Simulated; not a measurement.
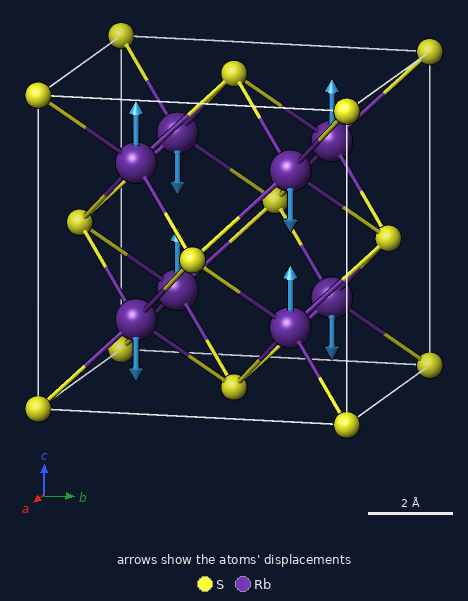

Lattice vibrations of a crystal of Rb$_{2}$S (a generated structure) at a fixed volume, space group Fm-3m (No. 225), at the zone centre. The optical levels lie at 82 (×3), 145 (×3) cm⁻¹. One mode is drawn. The blue arrows are the displacements of the atoms (eigenvector over the root of the mass), of arbitrary overall length and sign. The picture is a ball-and-stick view of the conventional cell (4 times the calculation's cell), seen slightly off an axis. Lengths and directions refer to the drawn axes.

Method: DFT PBEsol, scalar-relativistic, plane waves, PAW. Settings: plane-wave cutoff 420 eV; k-point mesh 6 × 6 × 6; occupations fixed; no spin polarisation.

Frequencies are those without the non-analytic (LO–TO) term.

> Which of these frequencies is the drawn mode's?

The level at 82 cm⁻¹. This is the T₂g mode (triply degenerate; one member of the set is drawn), the lowest optical level, Raman-active by symmetry. The S atoms stay at rest; atoms of one kind move against one another, with no net shift of their sublattice.

The PBEsol phonon run behind this needed 38 s (wall time) on one thread (processor not recorded). The command was `dft run input.yaml --threads 1 --pin off --max-ram 1228MiB --backend cpu --events-out ev --progress --plain --runs-dir out`. The program was a development build.
